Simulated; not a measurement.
## Li2O: Wannier-function calculation

The run: Wannier-function calculation of Li2O (3 atoms in the cell). Method and program: maximally localised Wannier functions of PBE bands, plane waves, PAW, no spin polarisation.

The structure was built on a prototype by a generator. The geometry comes from this level: r2SCAN. It belongs to a series of runs on one base structure; here: anion s p. Figures and captions count atoms from 1; the log counts them from 0 in places.

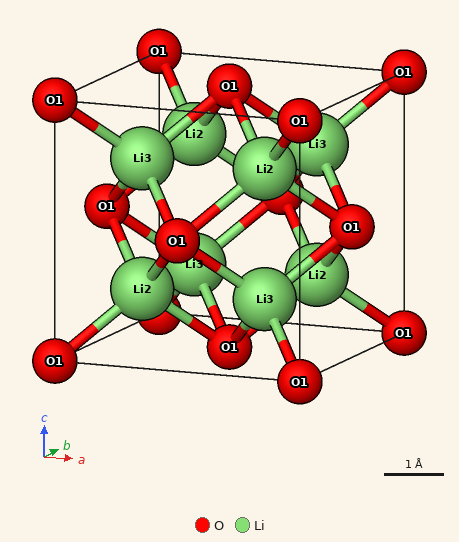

**Figure 1.** The structure as given in the input (ball-and-stick view of the cell 4 times as large as that of the calculation, set on its symmetry axes, seen slightly off an axis; atoms are numbered from 1 in the order of the input). An atom can appear more than once, as a periodic image. Near neighbours in the periodic cell (some may lie outside the picture): O has 8 Li at 1.98 Å; Li has 4 O at 1.98 Å.

## Summary

```json
{"quantity": "outcome", "value": "converged"}
{"quantity": "space group (tolerance 0.01 Å)", "value": "Fm-3m (225)"}
{"quantity": "electrons treated", "value": "12"}
{"quantity": "free energy", "value": "−979.8552 eV"}
{"quantity": "total spread of the Wannier functions", "value": "2.699 Å²"}
{"quantity": "Fermi energy", "value": "3.145 eV"}
{"quantity": "gap on the k-point mesh", "value": "5.05 eV"}
{"quantity": "hardware", "value": "4 threads of Arm Neoverse V1, 24 GiB of memory available, shared host"}
{"quantity": "wall time", "value": "0.59 s (CPU time 1.6 s)"}
{"quantity": "peak memory", "value": "0.25 GiB"}
```

## Input file
```yaml
crystal:
  lattice:
    - [0.0, 2.2863684468, 2.2863684468]
    - [2.2863684468, 0.0, 2.2863684468]
    - [2.2863684468, 2.2863684468, 0.0]
  atoms:
    - { symbol: O, position: [0.0, 0.0, 0.0] }
    - { symbol: Li, position: [0.25, 0.25, 0.25] }
    - { symbol: Li, position: [0.75, 0.75, 0.75] }
kpoints:
  mp_grid: { grid: [8, 8, 8] }
  band_path:
    path:
      - [[0.0, 0.0, 0.0], [0.5, -3.565739924461e-34, 0.5], [0.625, 0.25, 0.625]]
      - [[0.375, 0.375, 0.75], [0.0, 0.0, 0.0], [0.5, 0.5, 0.5], [0.5, 0.25, 0.75], [0.5, -3.565739924461e-34, 0.5]]
    npoints: 10
hamiltonian:
  xc: pbe
scf:
  occupations: { method: fixed }
  n_extra_bands: 6
output:
  forces: false
  stress: false
  eigenvalues: true
  wannier:
    kmesh: [4, 4, 4]
    projections: [{ species: O, l: s, shell: 2 }, { species: O, l: p, shell: 2 }]
    minimise: true
    write_hr: true
    conv_tol: 1.0e-08
    max_iter: 3000
  write_density: true
  write_potential: true
  elf: true
  volumetric_format: npy
```

## File wannier.win
```
! dft wannier90 interface
! projections by site (counted from 0) and shell: 0 2S, 0 2P
! states of the run's bands (counted from 1): 3-6
! their least projectability: 0.9005
num_bands = 4
num_wann  = 4
num_iter  = 2000
conv_tol = 1e-8
conv_window = 5
guiding_centres = true
write_hr = true

begin unit_cell_cart
Ang
                      0.0             2.2863684468             2.2863684468
             2.2863684468                      0.0             2.2863684468
             2.2863684468             2.2863684468                      0.0
end unit_cell_cart

begin atoms_frac
O                        0.0                      0.0                      0.0
Li                      0.25                     0.25                     0.25
Li                      0.75                     0.75                     0.75
end atoms_frac

mp_grid = 4 4 4
```

Command:
```bash
dft run input.yaml --threads 4 --pin off --max-ram 3686MiB --backend cpu --events-out ev --progress --plain --runs-dir out
```

## What the program printed
```
scf.n_extra_bands = 6 over 6 filled bands (N_el = 12.0): the run solves 12 bands
Engine: dft, aarch64-unknown-linux-gnu
Pseudopotentials: kind: paw
Pseudopotential: O, paw, valence charge 6, recommended cutoff 420 eV (normal), O.paw
Pseudopotential: Li, paw, valence charge 3, recommended cutoff 420 eV (normal), Li.paw
Functional definition: PBE
  parameter kappa = 0.804
  parameter beta = 0.06672455060314922
  exchange = pbe_x(kappa = kappa, mu = beta*pi^2/3)
  correlation = pbe_c(beta = beta)
Crystal: 3 atoms, lattice volume = 23.904 Å³
Basis set: ecut = 420 eV, 459 PW (Γ)
Bands: 12, of which v1, the nominal top of the filled ones, is band 6 counted from 1 (5 counted from 0)
Symmetry: 48 space group operations
Space group: Fm-3m (ITA 225), of the structure as read, at distance tolerance 2.9e-5 Å
k-points: 29 of 512
Non-local potential: O, projectors of the file, l = 0: 2, l = 1: 2, l = 2: 1
Non-local potential: Li, projectors of the file, l = 0: 3, l = 1: 2, l = 2: 1
PAW form: soft (Blöchl's): semilocal exchange-correlation on the pseudo side does not see the compensation charge
PAW one-centre angular grid: O, 110 points (default); XC on 64 Gauss nodes
PAW one-centre angular grid: Li, 110 points (default); XC on 64 Gauss nodes
Initial density: superposition of atomic densities (neutral atoms: chi_scale 0, normalization atom), corrected by the library's trained network
Initial wavefunctions: pseudopotential atomic-orbital guess
Functional: x = pbe(κ = 0.804, μ = 0.2195149727645171), c = pbe(β = 0.06672455060314922)
SCF iter   1: F=—  HF=-979.855329 eV  |F-HF|=—  |Δ(HF+E_count)|=         —  Δρ=5.01e-4  dr2=8.96e-6  ethr=1.77e-3  ⟨swp⟩=3.9  Hψ=1673  notcnv=0  defer=94
preconditioner: auto → none  [insulator: Δε(μ)=5.045 eV  Ē_g=18.388 eV  n_scr=8 (ndim 8)  ℏωp=21.5 eV  f_vac=0.000  ε∞_Penn≈2.4]
SCF iter   2: F=—  HF=-979.855208 eV  |F-HF|=—  |Δ(HF+E_count)|=   1.21e-4  Δρ=4.95e-4  dr2=4.28e-5  ethr=7.47e-8  ⟨swp⟩=2.1  Hψ=797  notcnv=0  defer=110
SCF iter   3: F=—  HF=-979.855222 eV  |F-HF|=—  |Δ(HF+E_count)|=   1.37e-5  Δρ=2.98e-4  dr2=1.09e-5  ethr=7.47e-8  ⟨swp⟩=2.0  Hψ=445  notcnv=0  defer=110
SCF iter   4: F=—  HF=-979.855226 eV  |F-HF|=—  |Δ(HF+E_count)|=   4.88e-6  Δρ=1.48e-4  dr2=3.11e-6  ethr=7.47e-8  ⟨swp⟩=1.9  Hψ=351  notcnv=0  defer=112
SCF iter   5: F=—  HF=-979.855227 eV  |F-HF|=—  |Δ(HF+E_count)|=   8.18e-8  Δρ=2.13e-5  dr2=1.01e-7  ethr=2.59e-8  ⟨swp⟩=2.1  Hψ=401  notcnv=0  defer=114
SCF iter   6: F=-979.855226 eV  HF=-979.855227 eV  |F-HF|=1.06e-8  |Δ(HF+E_count)|=   1.94e-8  Δρ=8.19e-6  dr2=1.39e-8  ethr=8.33e-10  ⟨swp⟩=6.7  Hψ=1353  notcnv=0
SCF 1 converged in 6 iterations: F = -979.855226 eV  dr2 = 1.39e-8
  greatest PAW one-centre occupation: 1.000 electrons in one spin orbital (limit 2), on the Li atom at site 2 (counted from 0), in its partial waves of l = 0
```

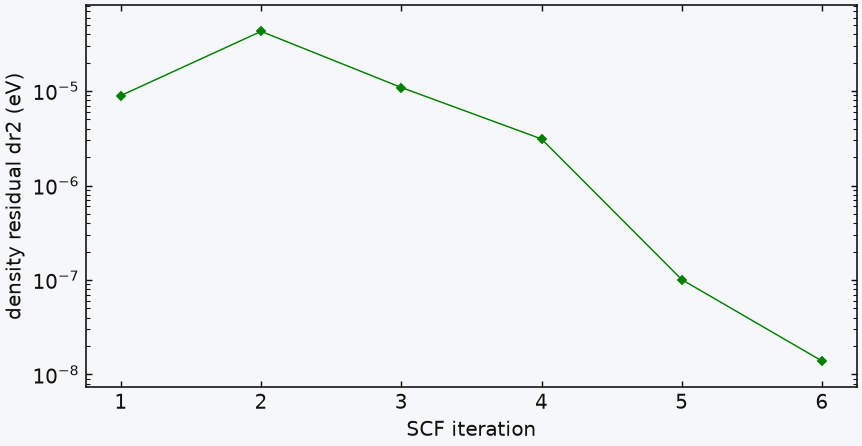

**Figure 2.** Convergence of the self-consistent field: density residual dr2 against the SCF iteration. The residual comes down, with one marked jump up, by a factor of about 5, at step 2.

```
NSCF: frozen V_eff on 62 k-points
NSCF: frozen V_eff on 11 k-points
the Wannier pass solved 11 of the 64 points of its mesh, and has the states at the others by symmetry: states obtained by the crystal's operations at points that were solved too leave a residual of 3.06e-13 eV (read by the count's bands and the next), within 6.67e-6 eV
SCF converged after 6 iterations
Free energy (F): -979.855226 eV
Harris-Foulkes:  -979.855227 eV  (|F-HF|=1.06e-8)
Internal energy: -979.855226 eV  (E = F + TS)
E sigma→0 (E₀):  -979.855226 eV
Fermi energy:    3.145254 eV
--- Per-component energies (eV) ---
  E_band       = -171.152998
  E_kinetic    = 223.437572
  E_local      = -560.917491  (includes V_loc(G=0)·N_el)
  E_nonlocal   = -17.988721
  E_hartree    = 185.313750
  E_xc         = -97.773845
  E_vxc        = -125.146896  (∫ρ·V_xc dr)
  E_paw        = -200.312109  (= ΣΔE_a)
  E_vpaw       = -61.169864  (= ΣTr[D̂ρ^β])
  E_aug_tail   = 0.002581  (compensation charges beyond the density's cutoff)
  E_ewald      = -511.616964
  E_smearing   = -0.000000  (= −TS)
  E_closure    = 0.000000  (closes the sum)
  Σ components = -979.855226   (vs F -979.855226, Δ=0.00e0)
--- Band table (eV; the first three rows and the last of 29) ---
  k-point 0: bands = ["-39.7525", "-39.3891", "-12.3479", "3.1453", "3.1453", "3.1453", "8.6380", "15.2647", "15.2647", "15.2647", "22.4716", "22.4716"]
  k-point 1: bands = ["-39.7364", "-39.4009", "-12.3179", "2.6228", "3.0692", "3.0692", "9.0528", "15.3015", "15.4869", "15.4869", "21.0842", "21.0842"]
  k-point 2: bands = ["-39.6916", "-39.4353", "-12.2413", "1.5552", "2.8994", "2.8994", "10.0522", "15.1146", "15.7523", "15.7523", "20.2241", "20.2241"]
  k-point 28: bands = ["-39.5504", "-39.5504", "-12.0645", "1.2557", "1.6199", "1.6199", "10.4402", "13.8093", "17.6086", "17.6086", "21.6529", "21.6529"]
Wannier search: line search 1 of at most 3000: gauge-dependent spread (as the search counts it) 0.9208111 Å², largest recent change 6.8e-3 Å² and fall left 1.2e-6 Å² against conv_tol 1.0e-8 Å², 0 stops escaped
```

## File rho_z.tsv
```
# z_ang	rho[e/angstrom^3]
# format = dft-planar-average/11
# lattice	0.000000000	2.286368447	2.286368447
# lattice	2.286368447	0.000000000	2.286368447
# lattice	2.286368447	2.286368447	0.000000000
# sites	3
# site	8	0.000000000	0.000000000	0.000000000
# site	3	1.143184223	1.143184223	1.143184223
# site	3	3.429552670	3.429552670	3.429552670
0.000000	8.275977e-1
0.134726	8.056319e-1
0.269451	7.554230e-1
0.404177	7.075337e-1
0.538902	6.784766e-1
0.673628	6.559585e-1
0.808353	6.070053e-1
0.943079	5.084635e-1
1.077804	3.728124e-1
1.212530	2.392553e-1
1.347256	1.433313e-1
1.481981	9.521861e-2
1.616707	8.242819e-2
1.751432	9.521861e-2
1.886158	1.433313e-1
2.020883	2.392553e-1
2.155609	3.728124e-1
2.290334	5.084635e-1
2.425060	6.070053e-1
2.559786	6.559585e-1
2.694511	6.784766e-1
2.829237	7.075337e-1
2.963962	7.554230e-1
3.098688	8.056319e-1
```

## File wannier.spreads.toml
```
omega_i_ang2 = 2.225437679616679
omega_d_ang2 = 0.00018722346360870574
omega_od_ang2 = 0.47299551278491614
omega_total_ang2 = 2.6986204158652036
least_projectability = 0.9005399196508793
b_vectors_match_mmn = true
n_iter = 32
converged = true
rejected_fitted_steps = 1

[[wannier]]
r = [-0.20207528979676495, -0.20207268248654783, -0.20207118458423934]
spread = 0.6746547302730885

[[wannier]]
r = [0.2020729028934969, 0.20207158289902866, -0.2020746047015389]
spread = 0.6746547804177552

[[wannier]]
r = [0.20207290198957306, -0.202073119307466, 0.20207251457346276]
spread = 0.674655253239542

[[wannier]]
r = [-0.20207052308938103, 0.20207423113562922, 0.2020733106544978]
spread = 0.6746556519348175

[[curvature_check]]
after_line_search = 7
omega_tilde_before_ang2 = 0.9208098315534757
krylov_steps = 36
lowest_ritz_value_ang2 = -1.1518645248776127
residual_ang2 = 8.224629809956565e-11
settled = true
first_negative_step = 2
curvature_along_ang2 = -0.23521249844214076
angle_rad = 1.5707963267948968
omega_tilde_after_ang2 = 0.6339152831060125
outcome = "escaped"

[[curvature_check]]
after_line_search = 32
omega_tilde_before_ang2 = 0.47318273624852486
krylov_steps = 31
lowest_ritz_value_ang2 = 0.01979795566911052
residual_ang2 = 2.779877611671893e-10
settled = true
outcome = "no-negative-curvature"
```

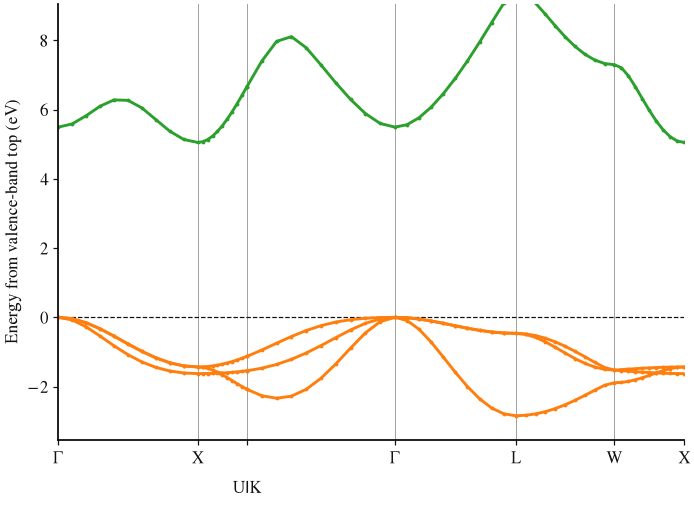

**Figure 3.** Band structure along Γ–X–U|K–Γ–L–W–X, with energies from the valence-band top. There is a gap of 5.05 eV on this path, indirect, from Γ to X.

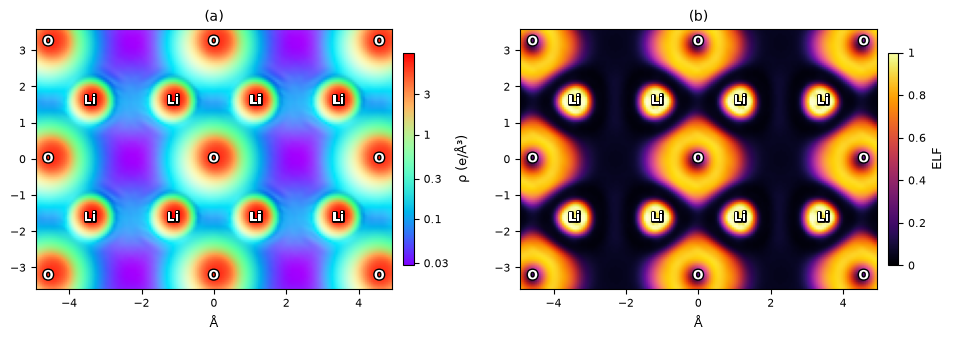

**Figure 4.** (a) valence charge density (pseudo); (b) ELF on the (110) plane of the conventional cell. The section cuts through O and Li sites. Li–O (1.98 Å): ρ is about 0.38 e/Å³ halfway; the ELF is about 0.60 at the midpoint. Away from the nuclei the density in this plane falls to 0.03 e/Å³ at its lowest. The strong features right at Li lie inside the PAW spheres (semicore, d or f shells) and say nothing about bonding. Core electrons are frozen (PAW), so the fields are smoothed inside the atomic spheres.

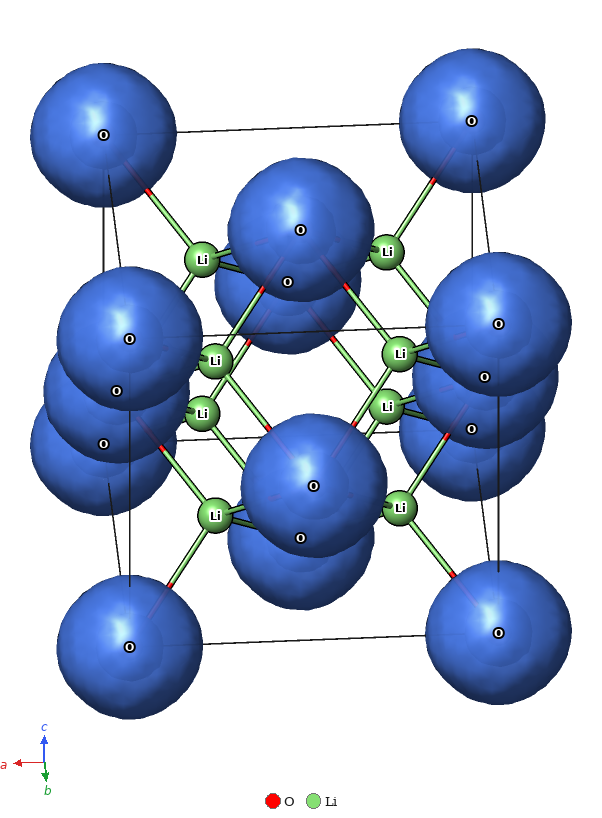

**Figure 5.** Isosurface of the electron localisation function at 0.75 (blue), seen at an oblique angle. Core shells and regions of very low density are left out. Sticks mark near contacts. The outline is the cell set on symmetry axes. Values along the shortest contacts: Li–O (1.98 Å): the ELF is about 0.60 at the midpoint.
